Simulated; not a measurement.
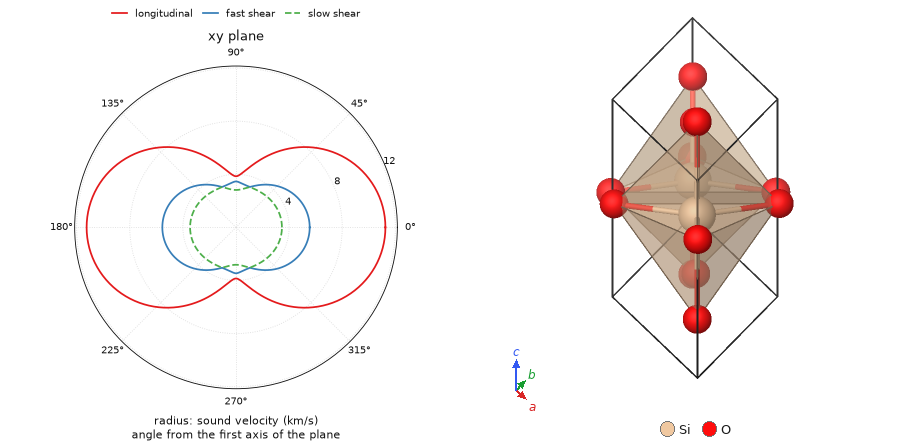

The figure shows the sound velocities against the direction of travel in the xy plane, from the elastic constants and the density for SiO₂, space group Cmcm (No. 63) (cell built by us, not taken from a database). The cell is drawn beside the plot.

Structure:
```yaml
crystal:
  lattice:
    - [1.44196, -5.76964, 0.00000]
    - [1.44196, 5.76964, 0.00000]
    - [0.00000, 0.00000, 3.56071]
  atoms:
    - { symbol: Si, position: [0.90774, 0.09226, 0.75000] }
    - { symbol: Si, position: [0.09226, 0.90774, 0.25000] }
    - { symbol: O, position: [0.94180, 0.05820, 0.25000] }
    - { symbol: O, position: [0.33873, 0.66127, 0.75000] }
    - { symbol: O, position: [0.05820, 0.94180, 0.75000] }
    - { symbol: O, position: [0.66127, 0.33873, 0.25000] }
```

Method: elastic stress-strain coefficients at zero temperature from small strains of the given cell, Voigt order xx yy zz yz xz xy, Cartesian axes of the cell vectors; plane waves with PAW datasets, Γ-centred k mesh. Level: PBE with D3(BJ), no spin polarisation.

wave cutoff 420 eV; k mesh 8×8×6; occupations fixed; ions relaxed; strain amplitude 0.002.

How fast does sound travel along the Cartesian axes?

Along x the longitudinal wave runs at 11.25 km/s and the transverse ones at 5.55 and 3.46 km/s; along y the longitudinal wave runs at 3.85 km/s and the transverse ones at 3.46 and 2.82 km/s; along z the longitudinal wave runs at 9.82 km/s and the transverse ones at 5.55 and 2.82 km/s; along x + y they run at 8.48, 4.40 and 3.29 km/s (density 3.37 g/cm³).

The PBE+D3(BJ) elastic-constant run behind this (6 atoms in its input) took 7.7 min (wall time) on one thread of Intel Xeon Platinum 8259CL (Skylake/Cascade Lake), with a peak memory of 0.54 GiB. Launch command: `dft run input.yaml --threads 1 --pin off --max-ram 2560MiB --backend cpu --events-out ev --progress --plain --runs-dir out`. The host was shared, so the time is rough. The program was a development build.
